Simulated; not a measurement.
System: LuH₂, space group Fm-3m (No. 225) (cell built by us, not taken from a database).

Input of the run:
```
crystal:
  lattice:
    - [0.0, 2.4793714577, 2.4793714577]
    - [2.4793714577, 0.0, 2.4793714577]
    - [2.4793714577, 2.4793714577, 0.0]
  atoms:
    - { symbol: Lu, position: [0.0, 0.0, 0.0] }
    - { symbol: H, position: [0.25, 0.25, 0.25] }
    - { symbol: H, position: [0.75, 0.75, 0.75] }
basis:
  ecutwfc: 420
  ecutrho_ratio: 4
kpoints:
  mp_grid: { grid: [12, 12, 12] }
hamiltonian:
  xc: pbesol
scf:
  occupations: { method: gaussian, width: 0.15 }
output: {}
phonons:
  method: fd
  supercell: [2, 2, 2]
  qpath:
    path:
      - [[0.0, 0.0, 0.0], [0.5, 0.0, 0.5], [0.625, 0.25, 0.625]]
      - [[0.375, 0.375, 0.75], [0.0, 0.0, 0.0], [0.5, 0.5, 0.5], [0.5, 0.25, 0.75], [0.5, 0.0, 0.5]]
    npoints: 6
  temperatures: { t_min: 0, t_max: 1000, t_step: 100 }
```

Run as:
```bash
dft run input.yaml --threads 4 --pin off --max-ram 8192MiB --backend cpu --events-out ev --progress --plain --runs-dir out
```

Calculation: plane-wave density functional theory, PAW datasets, Gaussian smearing 0.15 eV: harmonic lattice thermodynamics at fixed volume from displacements in the supercell given. Level: PBEsol, no spin polarisation.

- PAW set: soft_2
- wave cutoff: 420 eV
- symmetry use: detected
- k mesh of unit cell: 12×12×12
- supercell: (2, 2, 2)

What does the calculation give for the phonon free energy against temperature? The temperature takes the values 100, 200, 300, 400, 500, 600, 700, 800, 900, 1000 K.

The phonon free energy falls from 141 meV/atom at temperature 100 K to −66 meV/atom at 1000 K. The zero point phonon energy is 143 meV/atom.

| temperature (K) | phonon free energy (meV/atom) |
| --- | --- |
| 100 | 141 |
| 200 | 132 |
| 300 | 119 |
| 400 | 102 |
| 500 | 81 |
| 600 | 58 |
| 700 | 31 |
| 800 | 1 |
| 900 | −31 |
| 1000 | −66 |

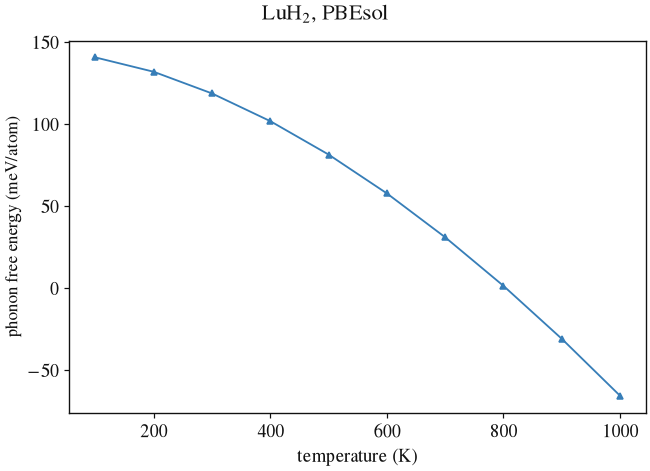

Caveats: a metal or a gap under 0.1 eV, low and unstable modes depend on mesh and smearing.

The PBEsol phonon run behind this took 92 s (wall time) on 4 threads of Arm Neoverse V2, with a peak memory of 1.8 GiB. The host was shared with other jobs. The program was a development build.
